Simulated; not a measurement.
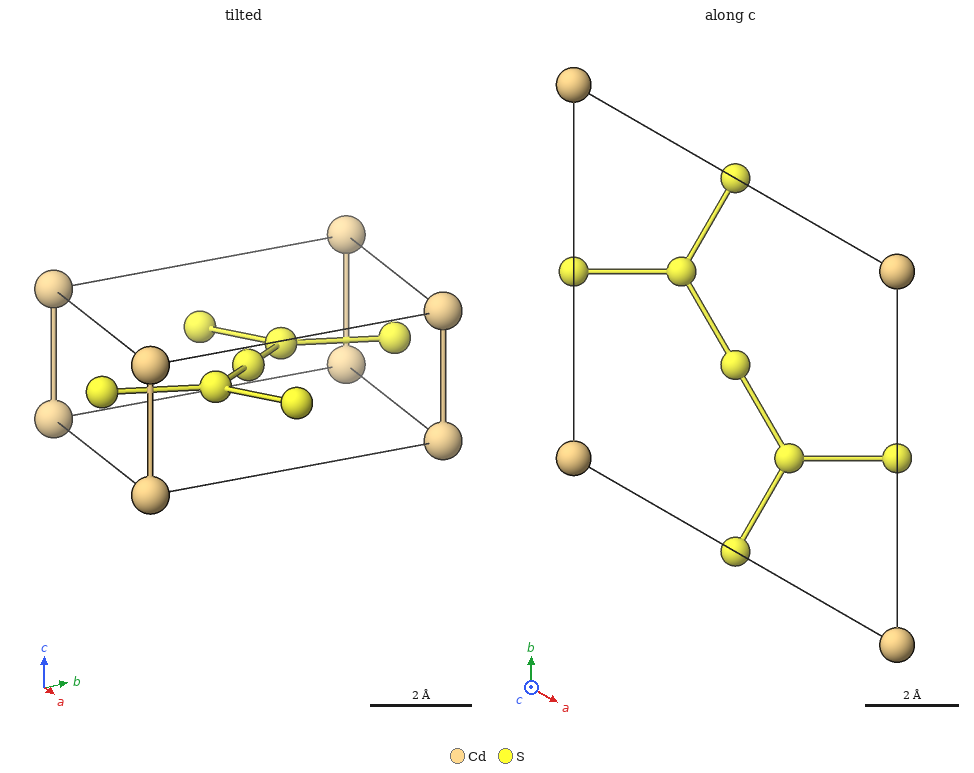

View slightly off an axis and along the c axis, drawn as a ball-and-stick model. Atoms at the boundary of the conventional unit cell (the box) are drawn once for each face, edge or corner they touch. Cell: a = 8.10 Å, b = 8.10 Å, c = 2.65 Å, α = 90.00°, β = 90.00°, γ = 120.00°.

The model was built from a random cell made by a generator, so it need not be a real form of the compound. Earlier steps of the study may have refined or changed the cell and positions. It went into a calculation with the program.

> What can be read from this drawing?

Chemical formula CdS₅. It belongs to space group P6/mmm (No. 191) and has a primitive hexagonal lattice. With Z = 1, the cell contains 1 Cd, 5 S. Taking every contact within bonding distance, one finds Cd 2 and S 2 to 3 (mean 2.4).

Results below were computed with DFT PBE, scalar-relativistic, plane waves, PAW; the settings were E_cut = 420 eV, k-points on a 6×6×14 grid, Gaussian smearing of 0.1 eV, no spin polarisation.

> What is the electronic character?

No gap: in this calculation bands cross the Fermi level.

> What does a Bader analysis give?

Cd +0.31 e; S -0.08 to -0.04 e.

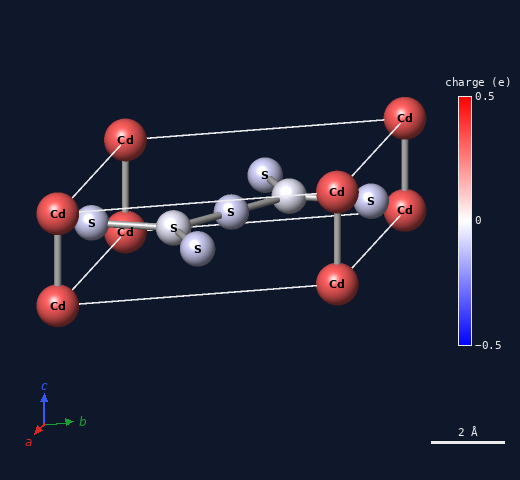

The atoms coloured by those charges. The run's cell of 6 atoms is drawn.

> Can this geometry be taken as optimised?

Yes. All forces vanish to within 0.01 eV/Å. The pressure is 0.0 GPa, close to zero.

Time and hardware: the PBE single point behind this (6 atoms in its input) took 94 s on one thread of Arm Neoverse V1, with a peak memory of 0.69 GiB. Launch command: `dft run input.yaml --threads 1 --pin off --max-ram 2560MiB --backend cpu --events-out ev --progress --plain --runs-dir out`. The host was shared, so the time is rough. The program was a development build.
